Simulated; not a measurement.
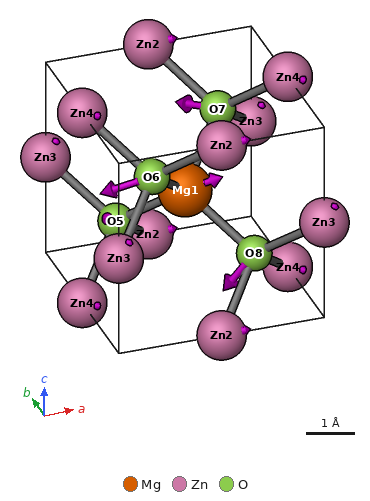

One vibrational mode of solid MgZn$_{3}$O$_{4}$ (a generated structure) at the zone centre. The purple arrows give the relative displacements of the atoms. A ball-and-stick model of the cell of the calculation, seen from a free direction.

These are results of DFT PBE, scalar-relativistic, plane waves, PAW, not measurements. Set-up: plane-wave cutoff 420 eV; k-point mesh 6 × 6 × 6; occupations fixed; no spin polarisation.

Frequencies are those without the non-analytic (LO–TO) term.

**Give the symmetry, activity and frequency of this mode.**

This is the T₂ mode (triply degenerate; one member of the set is drawn) at 385 cm⁻¹, optical level 4 of 8, counted from below, infrared- and Raman-active by symmetry. The kinetic energy is shared as O 78 %, Zn 11 %, Mg 11 %. Its infrared intensity is 72 (D/Å)²/amu for the set.

Timing: the PBE phonon run behind this took 33 min of wall time on one thread of Intel Xeon at 2.5 GHz (Skylake/Cascade Lake), with a peak memory of 1.9 GiB. The host was shared, so the time is rough. The program was a development build.
